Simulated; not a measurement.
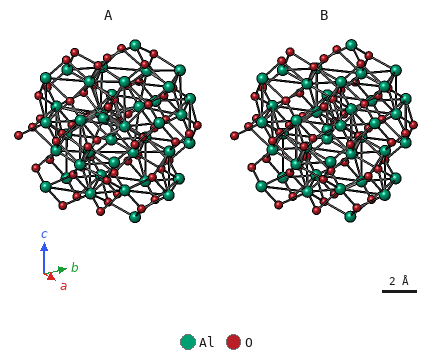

Two geometries of a defect cell of composition Al49O71, drawn at one scale. One is the start of a relaxation, the other its converged end. Style: ball-and-stick. Shown: the atoms within 5.8 Å of the atom that moves most (axes of the cell of the calculation (origin shifted)), slightly off an axis.

Level of theory: DFT, PBEsol, PAW, plane waves. Set-up: plane-wave cutoff 420 eV; k-point mesh 1 × 1 × 1; mesh shifted by (0.25, 0.25, 0.25); collinear spin; atoms relaxed in a fixed cell; force threshold 0.03 eV/Å; at most 80 steps.

Q: Which geometry has the lower energy?

A: Structure A is the relaxed one. The atom that moves furthest is an Al atom (1.00 Å along [0 −1 1]). Largest moves by element: Al 1.00 Å, O 0.33 Å. The cell doesn't change. Some distances before and after: Al–Al 3.390 → 2.620 Å, Al–O 2.669 → 1.914 Å, Al–O 2.729 → 1.988 Å, Al–Al 2.007 → 2.712 Å. Near contacts open, among them: Al–O (1.81 → 2.41 Å). Bond angles that change, for instance: Al–Al–Al 131.6° → 91.4°, Al–Al–Al 93.8° → 67.2°, Al–Al–Al 85.6° → 65.8°. Over 10 geometry steps the energy falls by 9.600 eV per cell of the calculation. Largest force component: 12 eV/Å at the start, 0.029 eV/Å at the end. The program noted that the starting moments weren't kept. Cost: 15 s on 1 × NVIDIA GB200 with 8 threads of Arm Neoverse-V2, peak memory 2 GiB.
